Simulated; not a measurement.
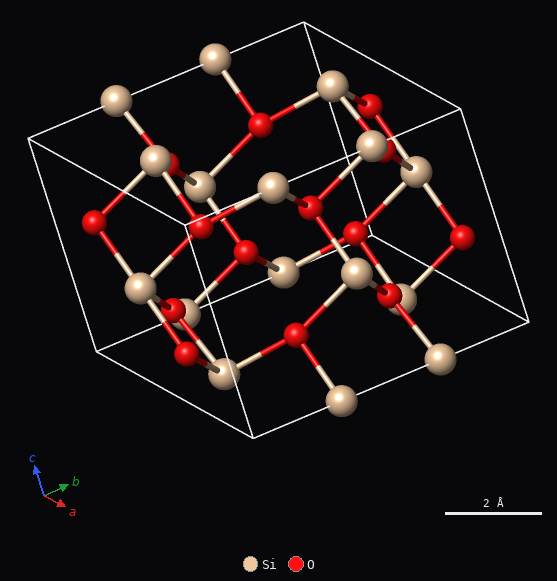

Phonons of crystalline SiO$_{2}$ (a generated structure), space group C2/m (No. 12), at the zone centre. The picture is a ball-and-stick view of the conventional cell (2 times the calculation's cell), seen from a free direction. Lengths and directions refer to the drawn axes.

These are results of DFT PBE, scalar-relativistic, plane waves, PAW, not measurements. Settings: plane-wave cutoff 420 eV; k-point mesh 6 × 6 × 6; occupations fixed; no spin polarisation.

Frequencies are those without the non-analytic (LO–TO) term.

**Which optical modes does it have, at what frequencies, and is it stable there?**

The calculation's cell holds 9 atoms, so there are 24 optical modes, in 23 levels when close ones are counted together. No level is unstable.

```csv
level,symmetry,frequency (cm⁻¹),activity
1,B_g,247,Raman-active
2,B_u,354,infrared-active
3,B_g,365,Raman-active
4,B_u,390,infrared-active
5,B_g,429,Raman-active
6,A_u,441,infrared-active
7,A_u,459,infrared-active
8,A_g,460,Raman-active
9,A_g,477,Raman-active
10,B_u,503,infrared-active
11,A_u,551,infrared-active
12,B_u,557,infrared-active
13,A_g,576,Raman-active
14,A_u,586,infrared-active
15,B_g,615,Raman-active
16,A_g,621,Raman-active
17,B_u,652,infrared-active
18,A_g,704,Raman-active
19,B_g,711,Raman-active
20,B_u,775,infrared-active
21,two close modes,799,not assigned
22,B_g,800,Raman-active
23,A_g,899,Raman-active
```

The modes drawn as arrows, 6 of the levels:

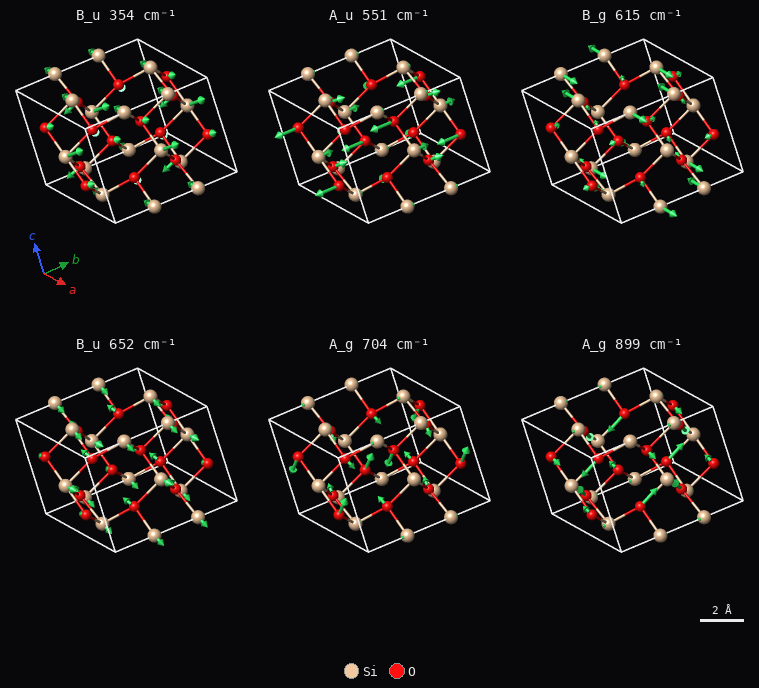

Time and hardware: the PBE phonon run behind this took 31 min of wall time on one thread of Intel Xeon Platinum 8259CL (Skylake/Cascade Lake), with a peak memory of 1.4 GiB. The command was `dft run input.yaml --threads 1 --pin off --max-ram 2560MiB --backend cpu --events-out ev --progress --plain --runs-dir out`. The host was shared, so the time is rough. The program was a development build.
